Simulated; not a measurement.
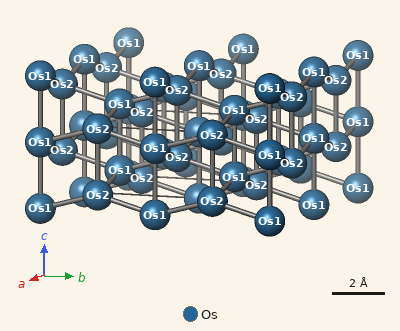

Solid Os (built on the beta-tin_141 type) (coarse preliminary run), before the relaxation. The picture is a ball-and-stick view of the conventional cell (2 times the calculation's cell), repeated 2 × 2 × 2 with one cell outlined, seen slightly off an axis. Lengths and directions refer to the drawn axes.

Case: beta-tin type (I4_1/amd, No. 141).

All numbers below come from DFT r2SCAN, scalar-relativistic, plane waves, PAW.

The input:
```yaml
crystal:
  lattice:
    - [-2.3688180819, 2.3688180819, 1.2922339908]
    - [2.3688180819, -2.3688180819, 1.2922339908]
    - [2.3688180819, 2.3688180819, -1.2922339908]
  atoms:
    - { symbol: Os, position: [0.0, 0.0, 0.0] }
    - { symbol: Os, position: [0.75, 0.25, 0.5] }
basis:
  ecutwfc: 500
kpoints:
  mp_grid: { grid: [8, 8, 8] }
hamiltonian:
  xc: r2scan
scf:
  occupations: { method: gaussian, width: 0.1 }
  lower_state_search: "off"
output:
  forces: true
  stress: true
  eigenvalues: true
relax:
  adjacent_minimum: "off"
  f_tol: 0.04
  max_steps: 70
  cell: { stress_tol: 0.4 }
```

Question: What does the optimiser find from here?

Answer: The atoms keep their places relative to the cell (all moves are under 0.005 Å). The drawn cell changes as follows: a = b 4.738 → 4.790 Å (+1.1 %), c 2.584 → 2.780 Å (+7.6 %); the volume changes by +10.0 %. Some distances before and after: Os1–Os1 2.584 → 2.780 Å, Os1–Os2 2.455 → 2.494 Å. The space group stays I4_1/amd (No. 141). After 7 accepted moves (9 points after the start) the energy has fallen by 135 meV per atom. All forces vanish by symmetry, so only the cell relaxes. The pressure goes from 33.37 to −0.02 GPa. The line search rejected the trial step at point 6 of the run, counted from 0. The SCF was repeated once at an unchanged geometry on a basis and grid sized afresh for the cell, which shifted the energy by 1.3 meV per atom at most. The run took of the order of 40 core-seconds on a shared host.

The structure at the end:

```
CELL_PARAMETERS angstrom
-2.39507 2.39507 1.39010
2.39507 -2.39507 1.39010
2.39507 2.39507 -1.39010
ATOMIC_POSITIONS crystal
Os 0.00000 0.00000 0.00000
Os 0.75000 0.25000 0.50000
```

The end point in the same view:

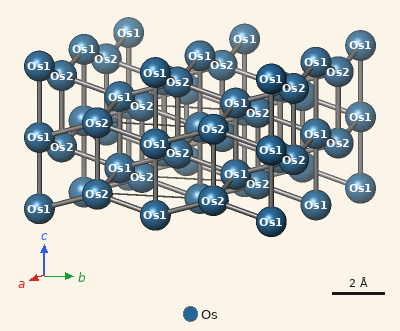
